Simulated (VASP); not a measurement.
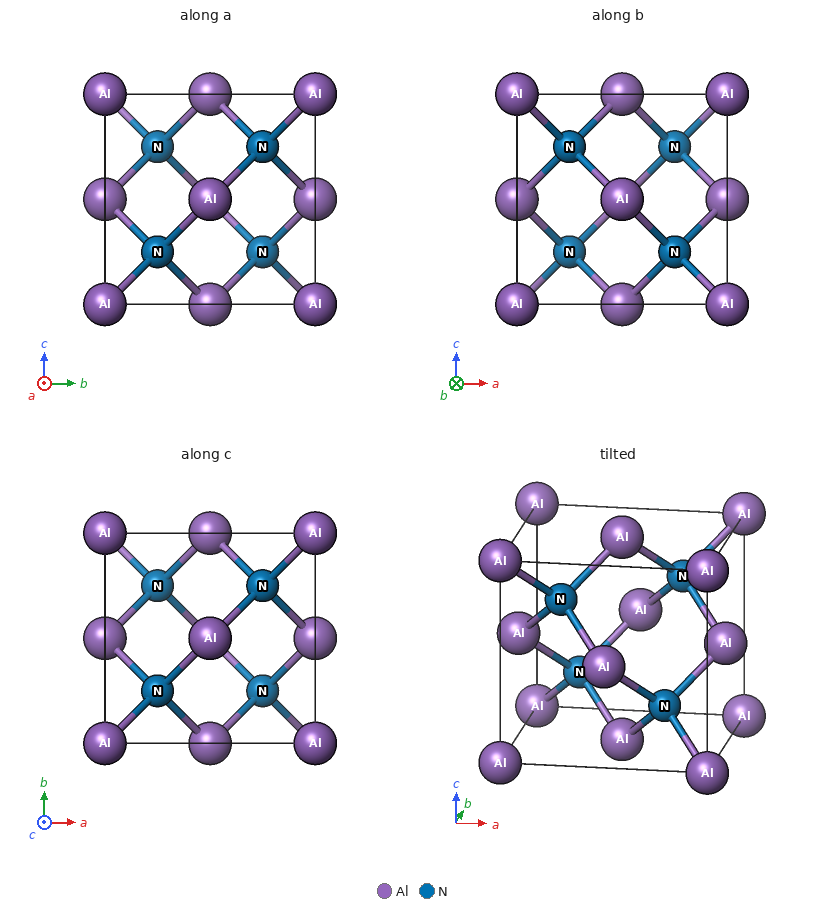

The crystal in a ball-and-stick representation, seen along the a axis, along the b axis, along the c axis and slightly off an axis. The edges of the conventional unit cell are marked.

Lattice parameters: a = 4.370 Å, b = 4.370 Å, c = 4.370 Å, α = 90.00°, β = 90.00°, γ = 90.00°.

Reconstruct the structure as a table of Wyckoff sites.

Answer. Space group F-43m (No. 216).
```json
{"atom": "Al", "site": "4a", "x": "0.0000", "y": "0.0000", "z": "0.0000"}
{"atom": "N", "site": "4d", "x": "0.2500", "y": "0.2500", "z": "0.7500"}
```

The structure comes from a structure type filled with these elements by a generator (whether the compound takes this form wasn't checked). Earlier steps of the study may have refined or changed the cell and positions. It went into a calculation with VASP.

The HSE06 single point behind this (2 atoms in its input) took 7.3 min on one MPI rank of Intel Xeon 6975P-C. Launch command: `mpirun -np 1 vasp_std`. The host was shared with other jobs.
